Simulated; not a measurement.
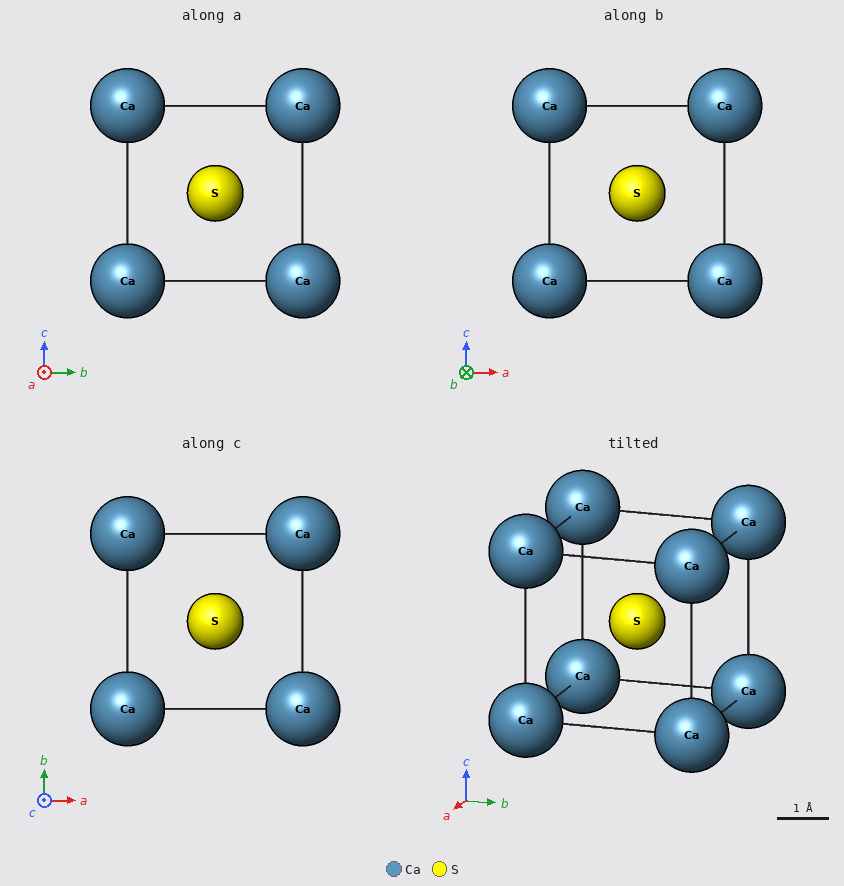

Spheres-only representation of a periodic structure, projected along the a axis, along the b axis, along the c axis and slightly off an axis. The edges of the conventional unit cell are marked.

Lattice parameters: a = 3.4769 Å, b = 3.4769 Å, c = 3.4769 Å, α = 90.000°, β = 90.000°, γ = 90.000°.

**Express the structure as a CIF in P1 with every atom of the cell.**

```cif
data_structure
_symmetry_space_group_name_H-M 'P 1'
_symmetry_Int_Tables_number 1
_cell_length_a 3.4769
_cell_length_b 3.4769
_cell_length_c 3.4769
_cell_angle_alpha 90.000
_cell_angle_beta 90.000
_cell_angle_gamma 90.000
_cell_volume 42.03
loop_
_atom_site_label
_atom_site_type_symbol
_atom_site_fract_x
_atom_site_fract_y
_atom_site_fract_z
_atom_site_occupancy
Ca1 Ca 0.0000 0.0000 0.0000 1
S1 S 0.5000 0.5000 0.5000 1
```

Its origin is a structure type filled with these elements by a generator (whether the compound takes this form wasn't checked). Earlier steps of the study may have refined or changed the cell and positions. It went into a calculation with the program.

The run behind this (2 atoms in its input) took 18 s on one NVIDIA H100 GPU, with 2 threads of AMD EPYC 7R13 (Zen 3). The host was shared, so the time is rough. The program was a development build.
